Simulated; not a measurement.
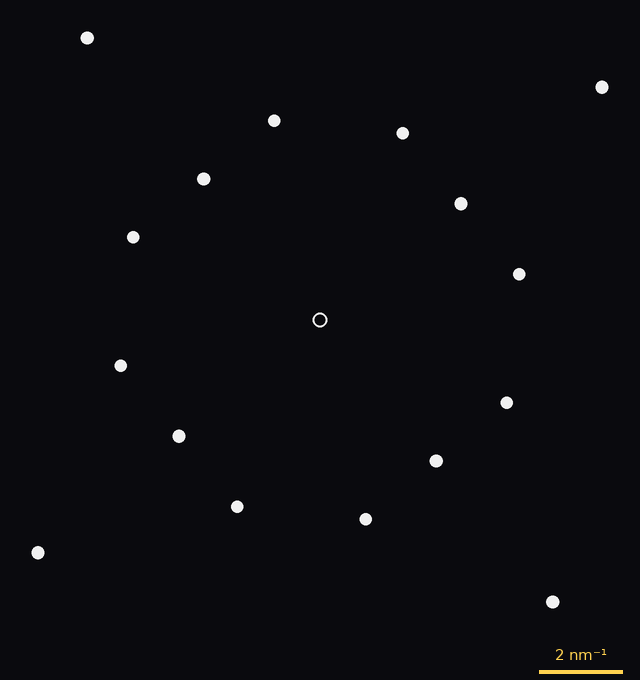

Simulated selected-area electron diffraction pattern (300 kV, kinematic approximation, thin crystal, B = 0.3 Å² for all atoms).

Question: Describe the geometry of this pattern.

Answer: The spots form a square net with both shortest vectors at d = 4.54 Å, 90.0° apart.

Question: What is the point symmetry of the pattern, intensities included?

Answer: 4mm. A zero-layer kinematic pattern is always centrosymmetric (Friedel's law). A fourfold pattern needs a tetragonal or cubic crystal seen along a 4 or -4 axis.

Question: Which crystal and zone produced it?

Answer: This cannot be fixed from one zone alone; the pattern is [001] of Ni, space group Pm-3n (No. 223), a = 4.54 Å. The net vectors are 1 0 0 (itself extinct) and 0 1 0 (itself extinct). Structure: the input geometry of an electronic-structure calculation (not necessarily at equilibrium); the starting structure was generated, so it need not be a known form of this composition.

Cost: the run behind this (8 atoms in its input) took 5.4 s (wall time) on 4 threads of Arm Neoverse V1, with a peak memory of 0.59 GiB. The host was shared, so the time is rough. The program was a development build.
